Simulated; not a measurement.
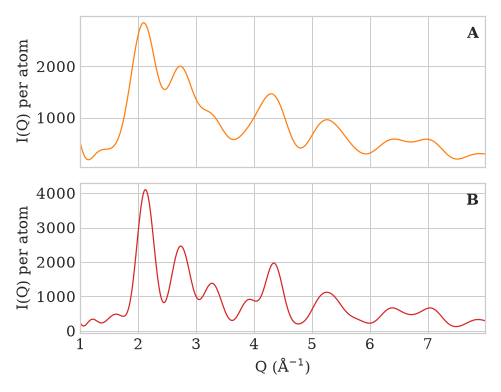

X-ray scattering of spheres cut from the crystal structure of In (R-3m, a = 3.817 Å, b = 3.817 Å, c = 6.458 Å, α = 90.00°, β = 90.00°, γ = 120.00°), calculated atom by atom with the Debye equation (B = 0.5 Å², no relaxation of the surface). Structure used: the geometry relaxed with the program, DFT r2SCAN, scalar-relativistic, plane waves, PAW; the starting structure was generated, so it need not be a known form of this composition.

Q: The spheres are 14 and 20 Å across. Which curve is which?

A: curve A: 14 Å (51 atoms); curve B: 20 Å (165 atoms). Peak widths go roughly as 2π/D, so the largest sphere has the sharpest peaks.

Q: Index the main peaks of the largest sphere.

A: Q ≈ 2.12 Å⁻¹: 101; Q ≈ 2.73 Å⁻¹: 012; Q ≈ 3.27 Å⁻¹: 110; Q ≈ 4.34 Å⁻¹: 202 + 104 + 113; Q ≈ 5.25 Å⁻¹: 211 + 015 + 122; Q ≈ 6.38 Å⁻¹: 214 + 303/033.

The r2SCAN cell relaxation behind this took 2.5 min on one thread (processor not recorded). The program was a development build.
